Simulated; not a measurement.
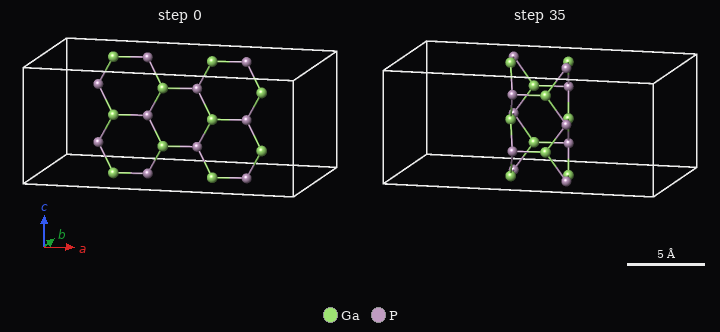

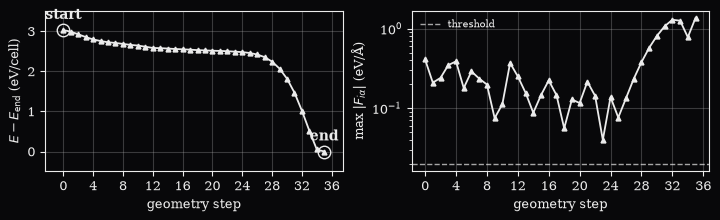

First and last geometry of a relaxation of a wire of composition GaP, with the history of the run. A ball-and-stick model of the 2 repeat of the cell, with the vacuum cut short, seen slightly off an axis.

Case: zigzag ribbon, 4 formula units a period, edge spins parallel.

Computed with an electronic-structure code, DFT PBEsol, scalar-relativistic, plane waves, PAW. Set-up: plane-wave cutoff 420 eV; k-point mesh 1 × 1 × 14; occupations gaussian; smearing width 0.05 eV; collinear spin; cell relaxed at fixed a, b, alpha, beta, gamma; force threshold 0.02 eV/Å; at most 45 steps.

Q: Did the run converge, and what did it change?

A: The run was cut off at its time limit before the relaxation converged, so the last structure is only a point on the way. A Ga atom moves most relative to the centre of the atoms: 4.97 Å. Largest moves by element: Ga 4.97 Å, P 4.70 Å. Along the periodic axis the drawn cell goes c 7.716 → 7.520 Å (−2.5 %). Some distances before and after: Ga–P 11.143 → 2.189 Å, Ga–P 2.257 → 2.331 Å, Ga–P 2.257 → 2.299 Å, Ga–P 2.257 → 2.229 Å. New near contacts form, among them: Ga–P (11.14 → 2.19 Å). Bond angles that change, for instance: Ga–P–Ga 117.5° → 85.1°, Ga–P–Ga 117.5° → 85.8°, Ga–P–Ga 117.5° → 94.5°. The energy falls by 3.032 eV per cell of the calculation in 35 geometry steps. The largest force component goes from 0.41 to 1.4 eV/Å. The program noted that the starting moments weren't kept.

Run time: the PBEsol cell relaxation behind this (8 atoms in its input) was stopped at its time limit after 26 min of wall time on 4 threads of Arm Neoverse V2, with a peak memory of 1.8 GiB. Launch command: `dft run input.yaml --threads 4 --pin off --max-ram 11264MiB --backend cpu --events-out ev --progress --plain --runs-dir out`. The host was shared, so the time is rough. The program was a development build.
